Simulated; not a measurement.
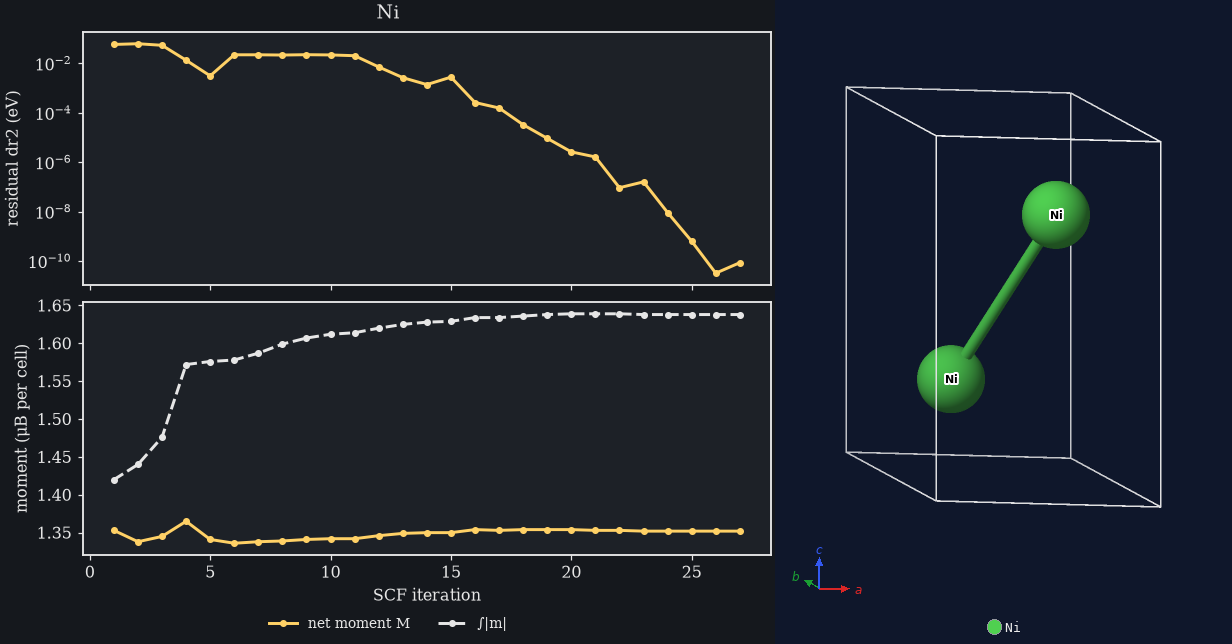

Beside the plot: the structure in its conventional cell.

The plot shows the SCF iterations of a calculation: density residual dr2, magnetic moments. dr2 is the charge part; the magnetisation has a residual of its own.

Ni (P6_3/mmc, 2 atoms in the cell; volume × 0.92); DFT, r2SCAN, plane waves (500 eV) with PAW, scalar-relativistic; 17×17×9 k-mesh, Fermi–Dirac smearing of 0.05 eV, collinear spins.

**Did the calculation converge?**

The run converged; it took 27 iterations. The residual falls unevenly and jumps up by a factor of two or more 3 times on the way down. The program keeps the magnetisation out of the quasi-Newton mixer until iteration 15 and then restarts the mixer with it.

**What happens to the magnetisation?**

The net moment stays near 1.4 μB per cell. ∫|m| ends at 1.6 μB.

Timing: the r2SCAN equation of state behind this (2 atoms in its input) took 69 s of wall time on one thread of Intel Xeon Platinum 8259CL (Skylake/Cascade Lake). The host was shared with other jobs. The program was a development build.
